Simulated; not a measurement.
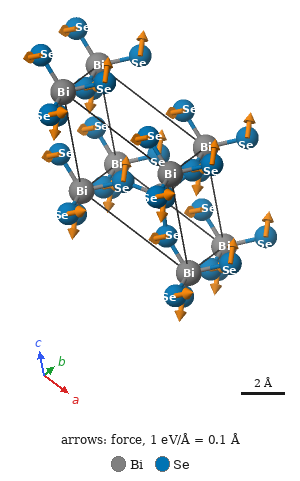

Starting geometry of crystalline BiSe2 (built on the SiO2-122 type type) with the computed forces as orange arrows. The picture is a ball-and-stick view of the cell of the calculation, seen slightly off an axis.

All numbers below come from DFT, PBEsol, plane waves, PAW. Set-up: plane-wave cutoff 420 eV; k-point mesh 6 × 6 × 6; occupations fermi dirac; smearing width 0.03 eV; no spin polarisation; cell and atoms relaxed; force threshold 0.01 eV/Å; at most 120 steps.

### Is this structure relaxed? If not, where do the atoms go?

It isn't relaxed: the largest force vector, on Se atoms, is 12.67 eV/Å. The atoms end up moving mostly along the starting forces (cosine between the two patterns 1.00). The largest moves relative to the cell, 1.62 Å, are those of Se atoms. Bi stays in place. The drawn cell changes as follows: a = b = c 6.314 → 5.772 Å (−8.6 %), α 121.4° → 110.1°, β 121.4° → 110.1°, γ 87.6° → 108.3°; the volume changes by −14.9 %. Some distances before and after: Se–Se 3.313 → 5.603 Å, Se–Se 4.731 → 3.243 Å, Bi–Se 4.504 → 3.204 Å, Se–Se 3.268 → 4.308 Å. New near contacts form: Bi–Se (4.50 → 3.20 Å). Among the angles between lasting bonds that change: Bi–Se–Bi 145.4° → 78.8°, Se–Bi–Se 110.9° → 146.4°, Se–Bi–Se 108.7° → 94.8°. The space group stays I-42d (No. 122). The energy falls by 39.552 eV per cell of the calculation in 15 accepted moves (18 points after the start). The largest force component goes from 13 to 0.00012 eV/Å. The pressure goes from 109.91 to 0.00 GPa. The line search rejected the trial step at point 13 of the run, counted from 0. At 2 points the geometry stayed and the basis and grid were re-selected for the new cell (energy shift of 0.7 meV per cell of the calculation at most each time).

The PBEsol relaxation behind this (6 atoms in its input) took 5 min of wall time on 2 threads of Intel Xeon at 2.7 GHz, with a peak memory of 0.62 GiB. Command: `dft run input.yaml --threads 2 --pin off --max-ram 2211MiB --backend cpu --events-out ev --progress --plain --runs-dir out`. The host was shared, and the program was a development build.
